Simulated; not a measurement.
## Run report: Mg, geometry relaxation

System: Mg (Fm-3m, 3 atoms in the cell).
Method: DFT PBE, scalar-relativistic, plane waves, PAW, no spin polarisation.

The structure was made by a generator, so it may or may not be a known phase. Figures and captions count atoms from 1; the log counts them from 0 in places.

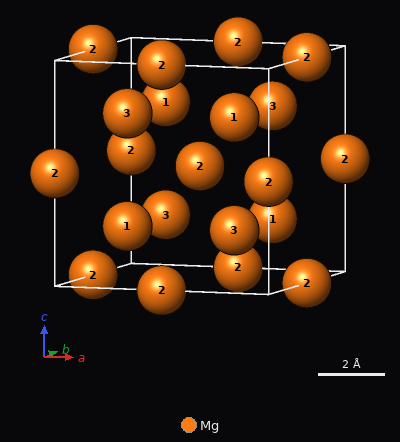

Figure 1. The input geometry (spheres-only view of the cell 4 times as large as that of the calculation, set on its symmetry axes, seen slightly off an axis; atoms are numbered from 1 in the order of the input).

### Results in brief

| quantity | value |
| --- | --- |
| outcome | converged |
| space group (tolerance 0.01 Å) | Fm-3m (225) |
| electrons treated | 30 |
| free energy | −5770.5357 eV |
| Fermi energy | 3.891 eV |
| gap on the k-point mesh | none (metallic) |
| pressure | 0.03 GPa |
| final volume | 84.39 Å³ |
| largest force (length of the vector) at the end | under 0.001 eV/Å |
| final cell | a = 4.923 Å, b = 4.923 Å, c = 4.923 Å, α = 60.00°, β = 60.00°, γ = 60.00° |
| hardware | 1 thread of Arm Neoverse V2, 24 GiB of memory available, shared host |
| wall time | 15 s |
| peak memory | 0.39 GiB |

### Input
```yaml
crystal:
  lattice:
    - [0.0, 3.4790189994, 3.4790189994]
    - [3.4790189994, 0.0, 3.4790189994]
    - [3.4790189994, 3.4790189994, 0.0]
  atoms:
    - { symbol: Mg, position: [0.25, 0.25, 0.25] }
    - { symbol: Mg, position: [0.5, 0.5, 0.5] }
    - { symbol: Mg, position: [0.75, 0.75, 0.75] }
basis:
  ecutwfc: 420
kpoints:
  mp_grid: { grid: [12, 12, 12] }
hamiltonian:
  xc: pbe
scf:
  occupations: { method: gaussian, width: 0.1 }
output:
  forces: true
  stress: true
  eigenvalues: true
  write_density: true
  write_potential: true
  elf: true
  volumetric_format: npy
relax:
  adjacent_minimum: "off"
  f_tol: 0.01
  max_steps: 80
  cell: { stress_tol: 0.05 }
```

Launched with:
```bash
dft run input.yaml --threads 1 --pin off --max-ram 2048MiB --backend cpu --events-out ev --progress --plain --runs-dir out
```

### What the program printed
```
Engine: dft, aarch64-unknown-linux-gnu
Pseudopotentials: kind: paw
Pseudopotential: Mg, paw, valence charge 10, recommended cutoff 420 eV (normal), Mg.paw
Functional definition: PBE
  parameter kappa = 0.804
  parameter beta = 0.06672455060314922
  exchange = pbe_x(kappa = kappa, mu = beta*pi^2/3)
  correlation = pbe_c(beta = beta)
Crystal: 3 atoms, lattice volume = 84.217 Å³
Basis set: ecut = 420 eV, 1639 PW (Γ), exchange–correlation on 72×72×72 points (8 copies of the dense FFT grid, shifted against one another)
Bands: 19, of which v1, the nominal top of the filled ones, is band 15 counted from 1 (14 counted from 0)
Symmetry: 48 space group operations
Space group: Fm-3m (ITA 225), of the structure as read, at distance tolerance 4.4e-5 Å
k-points: 72 of 1728
Non-local potential: Mg, projectors of the file, l = 0: 3, l = 1: 2, l = 2: 1
PAW form: soft (Blöchl's): semilocal exchange-correlation on the pseudo side does not see the compensation charge
PAW one-centre angular grid: Mg, 110 points (default); XC on 64 Gauss nodes
Initial density: superposition of atomic densities (neutral atoms: chi_scale 0, normalization atom), corrected by the library's trained network
Initial wavefunctions: pseudopotential atomic-orbital guess
Functional: x = pbe(κ = 0.804, μ = 0.2195149727645171), c = pbe(β = 0.06672455060314922)
SCF iter   1: F=—  HF=-5770.536131 eV  |F-HF|=—  |Δ(HF+E_count)|=         —  Δρ=5.41e-4  dr2=3.11e-4  ethr=1.77e-3  ⟨swp⟩=5.3  Hψ=6129  notcnv=0
preconditioner: auto → LDOS  [metal: Δε(μ)=0.018 eV  Ē_g=4.948 eV  σ=0.100 eV  W_gap=0.10  n_scr=14 (ndim 8)  ℏωp=9.9 eV  f_vac=0.010  D(μ)=2.03/eV (n_scr^D=14)  β→1.0]
SCF iter   2: F=—  HF=-5770.535633 eV  |F-HF|=—  |Δ(HF+E_count)|=   4.97e-4  Δρ=3.37e-4  dr2=6.34e-5  ethr=1.04e-6  ⟨swp⟩=2.3  Hψ=3023  notcnv=0
preconditioner: auto → Kerker (q_TF=auto, 2.297 Å⁻¹)  [metal: Δε(μ)=0.018 eV  Ē_g=4.948 eV  σ=0.100 eV  W_gap=0.10  n_scr=14 (ndim 8)  ℏωp=9.9 eV  f_vac=0.009  D(μ)=2.03/eV (n_scr^D=14)  β→0.5]
SCF iter   3: F=—  HF=-5770.535593 eV  |F-HF|=—  |Δ(HF+E_count)|=   4.01e-5  Δρ=1.02e-4  dr2=2.33e-5  ethr=2.11e-7  ⟨swp⟩=2.0  Hψ=2203  notcnv=0
SCF iter   4: F=—  HF=-5770.535595 eV  |F-HF|=—  |Δ(HF+E_count)|=   1.45e-6  Δρ=5.10e-5  dr2=5.64e-6  ethr=7.75e-8  ⟨swp⟩=2.0  Hψ=1528  notcnv=0
SCF iter   5: F=—  HF=-5770.535595 eV  |F-HF|=—  |Δ(HF+E_count)|=   2.54e-7  Δρ=1.44e-5  dr2=3.16e-7  ethr=1.88e-8  ⟨swp⟩=2.0  Hψ=1553  notcnv=0
SCF iter   6: F=-5770.535595 eV  HF=-5770.535595 eV  |F-HF|=2.08e-9  |Δ(HF+E_count)|=   7.60e-8  Δρ=3.82e-6  dr2=1.33e-8  ethr=3.33e-10  ⟨swp⟩=9.5  Hψ=8696  notcnv=0
SCF 1 converged in 6 iterations: F = -5770.535595 eV  dr2 = 1.33e-8
  greatest PAW one-centre occupation: 1.000 electrons in one spin orbital (limit 2), on the Mg atom at site 1 (counted from 0), in its partial waves of l = 0
relax step   1: F+E_penalty+E_count = -5770.53559475 eV  Δ(F+E_penalty+E_count) = +0.000e0 eV  max|allowed force component| = 1.446e-17 eV/Å  Δτ_max = 0.0000 Å  P = +0.078 GPa  Ω = 84.217 Å³  (6 SCF iters, dr2 threshold 1.00e-7 eV, accepted)
Crystal: 3 atoms, lattice volume = 84.393 Å³
Initial density: handed on by an earlier stage of this run
Initial wavefunctions: those handed on with the density
iter 1 solved again at ethr=1.07e-9 eV; its pass at ethr=3.10e-3 eV (dr2=3.22e-7 eV) is discarded
SCF iter   1: F=—  HF=-5770.535646 eV  |F-HF|=—  |Δ(HF+E_count)|=         —  Δρ=1.27e-5  dr2=2.15e-7  ethr=1.07e-9  ⟨swp⟩=3.7  Hψ=8529  notcnv=0
preconditioner: auto → Kerker (q_TF=auto, 2.296 Å⁻¹)  [metal: Δε(μ)=0.016 eV  Ē_g=4.942 eV  σ=0.100 eV  W_gap=0.09  n_scr=14 (ndim 8)  ℏωp=9.9 eV  f_vac=0.008  D(μ)=2.03/eV (n_scr^D=14)]
SCF iter   2: F=—  HF=-5770.535649 eV  |F-HF|=—  |Δ(HF+E_count)|=   2.83e-6  Δρ=9.24e-6  dr2=1.18e-7  ethr=7.17e-10  ⟨swp⟩=1.5  Hψ=1616  notcnv=0
SCF iter   3: F=—  HF=-5770.535649 eV  |F-HF|=—  |Δ(HF+E_count)|=   9.59e-8  Δρ=3.02e-6  dr2=1.95e-8  ethr=3.94e-10  ⟨swp⟩=2.0  Hψ=1571  notcnv=0
SCF iter   4: F=-5770.535649 eV  HF=-5770.535649 eV  |F-HF|=2.58e-10  |Δ(HF+E_count)|=  7.32e-10  Δρ=1.10e-6  dr2=3.01e-9  ethr=5.06e-11  ⟨swp⟩=7.0  Hψ=6381  notcnv=0
SCF 2 converged in 4 iterations: F = -5770.535649 eV  dr2 = 3.01e-9
relax step   2: F+E_penalty+E_count = -5770.53564919 eV  Δ(F+E_penalty+E_count) = -5.444e-5 eV  max|allowed force component| = 8.095e-17 eV/Å  Δτ_max = 0.0000 Å  P = +0.026 GPa  Ω = 84.393 Å³  energy of the carried Pulay correction = -2.574e-6 eV  (4 SCF iters, dr2 threshold 1.52e-8 eV, accepted)
Initial wavefunctions: pseudopotential atomic-orbital guess (no wavefunctions were taken with the density)
iter 1 solved again at ethr=2.80e-8 eV; its pass at ethr=3.10e-3 eV (dr2=8.39e-6 eV) is discarded
SCF iter   1: F=—  HF=-5770.535648 eV  |F-HF|=—  |Δ(HF+E_count)|=         —  Δρ=1.09e-6  dr2=3.21e-9  ethr=2.80e-8  ⟨swp⟩=3.8  Hψ=10203  notcnv=0
SCF iter   2: F=—  HF=-5770.535651 eV  |F-HF|=—  |Δ(HF+E_count)|=   3.60e-6  Δρ=8.56e-7  dr2=1.93e-9  ethr=1.07e-11  ⟨swp⟩=2.1  Hψ=2387  notcnv=0
SCF iter   3: F=—  HF=-5770.535651 eV  |F-HF|=—  |Δ(HF+E_count)|=  2.99e-10  Δρ=4.29e-7  dr2=4.04e-10  ethr=6.44e-12  ⟨swp⟩=2.0  Hψ=1573  notcnv=0
SCF iter   4: F=-5770.535651 eV  HF=-5770.535651 eV  |F-HF|=5.46e-12  |Δ(HF+E_count)|=  7.82e-11  Δρ=1.58e-7  dr2=2.49e-11  ethr=1.00e-12  ⟨swp⟩=4.1  Hψ=5630  notcnv=0
SCF 3 converged in 4 iterations: F = -5770.535651 eV  dr2 = 2.49e-11
relax step   3: F+E_penalty+E_count = -5770.53565149 eV  Δ(F+E_penalty+E_count) = -2.303e-6 eV  max|allowed force component| = 8.558e-17 eV/Å  Δτ_max = 0.0000 Å  P = +0.026 GPa  Ω = 84.393 Å³  stress off target by 2.60e-2 GPa  SCF on the basis re-selected at this cell (its energy is not comparable with the rows above)  (4 SCF iters)
```

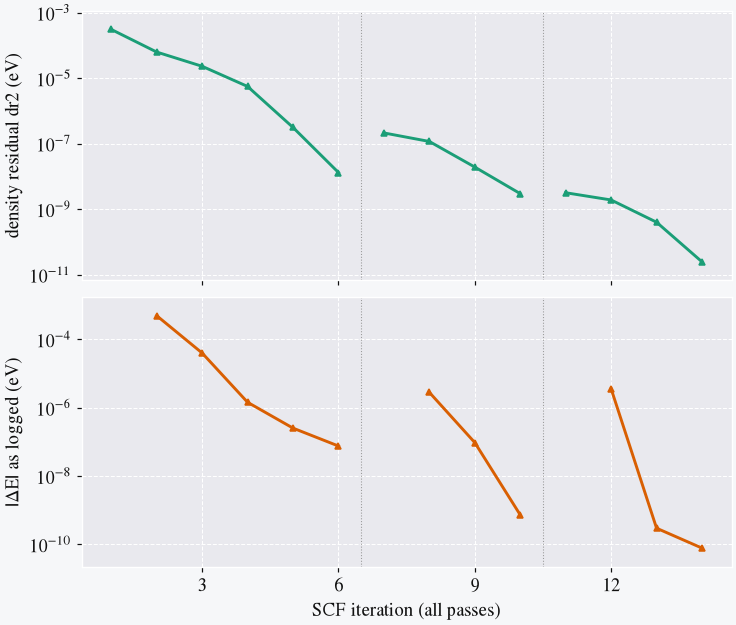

Figure 2. Convergence of the self-consistent field: density residual dr2 and size of the energy change against the SCF iteration. The dotted lines part the SCF passes of the relaxation: geometry steps, rejected trials and re-solves on a re-selected basis. The passes take 6, 4 and 4 iterations.

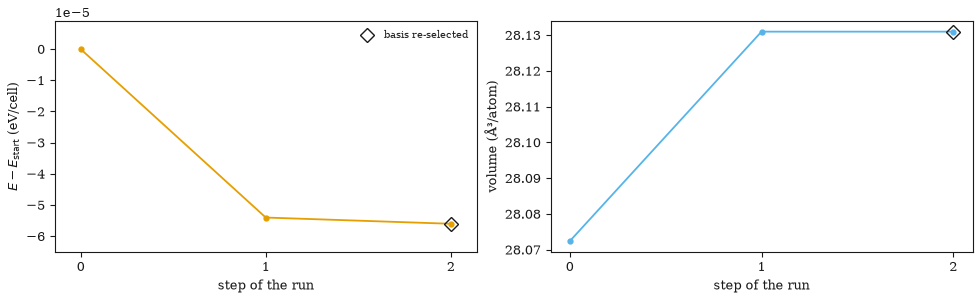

Figure 3. Progress of the relaxation, step by step (the first geometry is step 0 here and step 1 in the log). The energy falls by 0.1 meV per cell of the calculation in 1 geometry step. All forces vanish by symmetry, so only the cell relaxes. Pressure: 0.08 GPa at the start and 0.03 GPa at the end. No atom moves by more than 0.005 Å relative to the cell. Cell: a = b = c 6.958 → 6.963 Å (+0.1 %). Volume +0.2 %. The space group stays Fm-3m (No. 225). A last SCF at the same geometry on a re-selected plane-wave basis shifts the energy by next to nothing (0.0 meV per cell of the calculation).

```
basis re-selected at this cell: Δ(F+E_penalty+E_count) = -2.303e-6 eV, ΔP = -0.000 GPa vs the last step (what re-selecting the basis moved, of the pressure what is left beyond the Pulay correction that the steps carried, after the strain that the cell walked since its last selection, with what the two solves' SCF thresholds leave and, on support functions, any second-order correction that the steps lacked; it is no measure of the basis error at this ecutwfc). This SCF's stress stands 2.60e-2 GPa from its target on what of the cell is left free (relax.cell.stress_tol is 5.00e-2 GPa) and its largest allowed force component is 8.56e-17 eV/Å (relax.f_tol is 1.00e-2 eV/Å): within both
SCF converged after 4 iterations
Free energy (F): -5770.535651 eV
Harris-Foulkes:  -5770.535651 eV  (|F-HF|=5.46e-12)
Internal energy: -5770.525481 eV  (E = F + TS)
E sigma→0 (E₀):  -5770.530566 eV
Entropy (-TS):   -0.010170 eV (-3.390 meV/atom)
Fermi energy:    3.891291 eV
--- Per-component energies (eV) ---
  E_band       = -1123.794402
  E_kinetic    = 222.730998
  E_local      = -5239.373084  (includes V_loc(G=0)·N_el)
  E_nonlocal   = 287.819166
  E_hartree    = 1899.329843
  E_xc         = -83.746155
  E_vxc        = -107.991508  (∫ρ·V_xc dr)
  E_paw        = -877.967341  (= ΣΔE_a)
  E_vpaw       = -85.639765  (= ΣTr[D̂ρ^β])
  E_aug_tail   = -0.000009  (compensation charges beyond the density's cutoff)
  E_ewald      = -1979.318899
  E_smearing   = -0.010170  (= −TS)
  E_closure    = 0.000000  (closes the sum)
  Σ components = -5770.535651   (vs F -5770.535651, Δ=0.00e0)
--- Forces (eV/Å), atoms counted from 1 ---
  atom   1  Mg     0.00000000    -0.00000000    -0.00000000
  atom   2  Mg     0.00000000    -0.00000000    -0.00000000
  atom   3  Mg     0.00000000     0.00000000     0.00000000
  max |Σ_I F_I| component: 3.70e-17 eV/Å
--- Stress (GPa, compression-positive) ---
        0.026042      -0.000000       0.000000
        0.000000       0.026042       0.000000
        0.000000       0.000000       0.026042
  P = ⅓ Tr σ = 0.0260 GPa (0.260 kbar)
--- Band table (eV; the first three rows and the last of 72) ---
  k-point 0: bands = ["-72.2411", "-72.2403", "-71.9237", "-38.9983", "-38.9983", "-38.9983", "-38.9939", "-38.9939", "-38.9939", "-38.6778", "-38.6778", "-38.6778", "-2.1435", "6.1255", "6.1255", "6.1255", "6.4665", "6.4665", "6.4665"]
  k-point 1: bands = ["-72.2411", "-72.2403", "-71.9237", "-38.9983", "-38.9982", "-38.9982", "-38.9940", "-38.9940", "-38.9939", "-38.6778", "-38.6778", "-38.6778", "-2.0801", "5.2077", "5.8720", "5.8720", "6.7735", "6.7735", "6.8059"]
  k-point 2: bands = ["-72.2410", "-72.2404", "-71.9237", "-38.9982", "-38.9980", "-38.9980", "-38.9942", "-38.9942", "-38.9940", "-38.6778", "-38.6777", "-38.6777", "-1.8905", "4.0511", "5.5862", "5.5862", "6.7396", "7.0844", "7.0844"]
  k-point 71: bands = ["-72.2407", "-72.2407", "-71.9237", "-38.9998", "-38.9991", "-38.9963", "-38.9963", "-38.9928", "-38.9928", "-38.6779", "-38.6779", "-38.6775", "1.1469", "1.4946", "1.4946", "2.6036", "7.2848", "7.2848", "7.9225"]
--- Relaxed structure (2 steps of the walk, 2 accepted, 1 SCFs on fresh bases) ---
  F+E_penalty+E_count = -5770.53565149 eV   max|allowed force component| = 8.558e-17 eV/Å   (the final SCF, on the basis selected at the relaxed cell)
  cell:  # Å, volume = 84.3929 Å³
    - [1.6559959106910665e-34, 3.481438420094061, 3.481438420094061]
    - [3.481438420094061, 1.2738430082238973e-34, 3.481438420094061]
    - [3.481438420094061, 3.481438420094061, -1.2738430082238982e-35]
  atoms:
    - { symbol: Mg, position: [0.25, 0.25, 0.25] }
    - { symbol: Mg, position: [0.5, 0.5, 0.5] }
    - { symbol: Mg, position: [0.7499999999999999, 0.7499999999999999, 0.7499999999999999] }
```

### Trajectory as extended XYZ (Å, eV, eV/Å), 3 frames, from step=1 to step=3
```
3
Lattice="0.0000 3.4790 3.4790 3.4790 0.0000 3.4790 3.4790 3.4790 0.0000" Properties=species:S:1:pos:R:3:forces:R:3 step=1 energy=-5770.53560 pressure_GPa=0.08
Mg    1.7395    1.7395    1.7395    0.0000   0.0000   0.0000
Mg    3.4790    3.4790    3.4790    0.0000   0.0000   0.0000
Mg    5.2185    5.2185    5.2185    0.0000   0.0000   0.0000
3
Lattice="0.0000 3.4814 3.4814 3.4814 0.0000 3.4814 3.4814 3.4814 0.0000" Properties=species:S:1:pos:R:3:forces:R:3 step=2 energy=-5770.53565 pressure_GPa=0.03
Mg    1.7407    1.7407    1.7407    0.0000   0.0000   0.0000
Mg    3.4814    3.4814    3.4814    0.0000   0.0000   0.0000
Mg    5.2222    5.2222    5.2222    0.0000   0.0000   0.0000
3
Lattice="0.0000 3.4814 3.4814 3.4814 0.0000 3.4814 3.4814 3.4814 0.0000" Properties=species:S:1:pos:R:3:forces:R:3 step=3 energy=-5770.53565 pressure_GPa=0.03
Mg    1.7407    1.7407    1.7407    0.0000   0.0000   0.0000
Mg    3.4814    3.4814    3.4814    0.0000   0.0000   0.0000
Mg    5.2222    5.2222    5.2222    0.0000   0.0000   0.0000
```

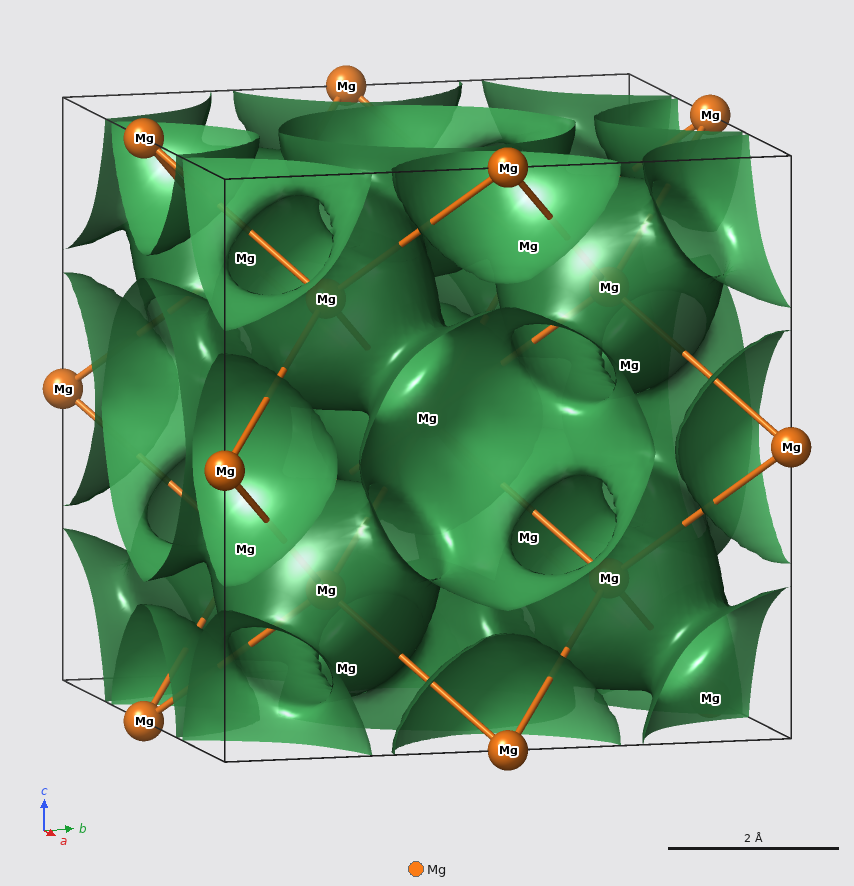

Figure 4. Isosurface of the electron localisation function at 0.45 (green), seen slightly off an axis. Core shells and regions of very low density are left out. Sticks mark near contacts. The outline is the cell set on symmetry axes. Profiles from the grid: Mg–Mg (3.02 Å): the ELF peaks at about 0.70 between the atoms. In a PAW calculation such maps are meaningful between the atoms, not at the nuclei.

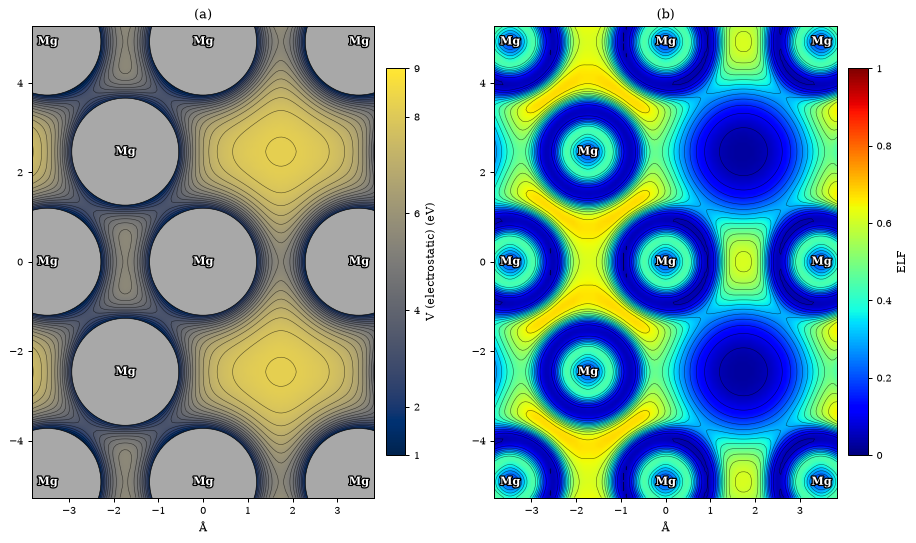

Figure 5. (a) electrostatic potential energy of an electron; (b) electron localisation function on the (110) plane of the conventional cell. Grey discs, where drawn, cover atomic cores. Atoms in the plane: Mg. Mg–Mg (3.02 Å): the ELF peaks at about 0.70 between the atoms. Outside the cores the potential energy rises away from the atoms and is highest about 3.0 Å from the nearest atoms; outside the discs it spans about 7 eV, and its zero is arbitrary.
